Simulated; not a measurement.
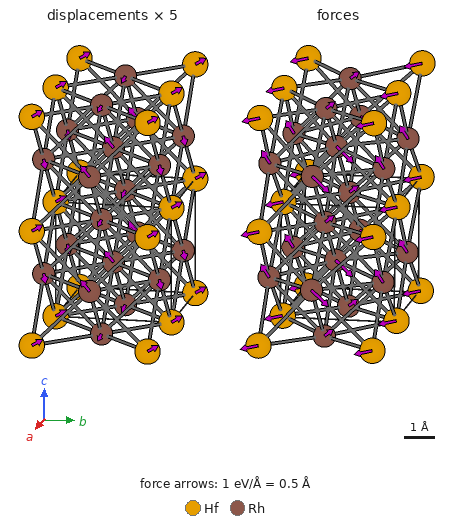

Left: crystalline HfRh₃ (built on the AuCu3 type), with purple arrows for the displacements applied to it (without the part that the change of the cell carries along). Right: the displaced structure with the computed forces. Besides, the cell is strained by +0.6 % along [3 −1 −2], −0.7 % along [2 1 3], −1.9 % along [0 2 −1] (volume −2.0 %). A ball-and-stick model of the cell of the calculation, repeated 2 × 1 × 2 with one cell outlined, seen slightly off an axis.

The calculation used an electronic-structure code, DFT PBE, scalar-relativistic, plane waves, PAW. Set-up: plane-wave cutoff 420 eV; k-point mesh 10 × 10 × 10; occupations gaussian; smearing width 0.05 eV; no spin polarisation.

Question: Describe the distortion and the response.

Answer: Atoms are displaced by up to 0.11 Å (root mean square over those that move 0.09 Å) relative to the cell: Hf 0.09 Å along [−1 3 2]. No relaxation follows. Near-neighbour distances before and after: Hf–Rh 2.790 → 2.618 to 2.922 Å, Rh–Rh 2.790 → 2.640 to 2.921 Å. The space group (tolerance 0.01 Å) goes from Pm-3m (No. 221) to P1 (No. 1). Energy change: +61.5 meV per atom. Pressure: 0.0 GPa before, 7.1 GPa after. The principal stresses (compression positive) are 10.7 GPa roughly along [1 3 −2], 6.7 GPa along [2 1 2], 3.9 GPa along [1 −1 −1]. The largest force is 1.7 eV/Å, on a Rh atom. The forces mostly point back along the displacements (cosine −0.96). Both are metals.

Timing: of two timed runs behind this (PBE single point; inputs of 4 atoms), the shorter took 3.5 s of wall time and the longer 52 s, on 2 threads of Arm Neoverse V2. Launch command: `dft run input.yaml --threads 2 --pin off --max-ram 2662MiB --backend cpu --events-out ev --progress --plain --runs-dir out`. The hosts were shared, and the program was a development build.
